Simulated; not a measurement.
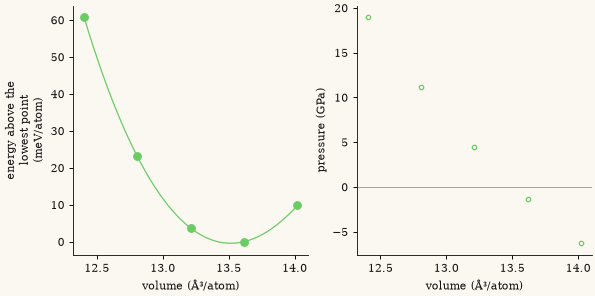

The figure shows the energy above the lowest point and pressure against volume for LuN, space group Fm-3m (No. 225) (one of a set of cubic test structures, which need not be the stable phase).

How it was computed, with a development build: equation of state of a cubic crystal from periodic Kohn-Sham density functional theory without spin, third-order Birch-Murnaghan fit to the free energies; pressure corrected for the finite basis. Level: HSE06.

- structure type: rock salt
- atoms in cell: 2
- space group number: 225
- lattice centring: face-centred primitive
- k mesh: 4×4×4
- occupation method: Fermi–Dirac
- occupation width: 0.05 eV
- wave cutoff: 700 eV
- datasets: hard PAW
- density tolerance: 1e-10 eV
- bands: 24
- density cutoff ratio: 4
- search for lower states: default
- exchange singularity: regularized

**Give the fitted equation-of-state parameters.**

A third-order Birch–Murnaghan fit gives V0 = 13.52 Å³/atom, B0 = 185 GPa and B′ = 4.2.

**What does the pressure do across the range?**

It falls from 19.0 GPa at volume 12.40 Å³/atom to −6.3 GPa at 14.02 Å³/atom, and changes sign near 13.52 Å³/atom.

Caveats: coarse k-mesh, values are not converged in k; pseudopotentials made with PBE, not this functional.
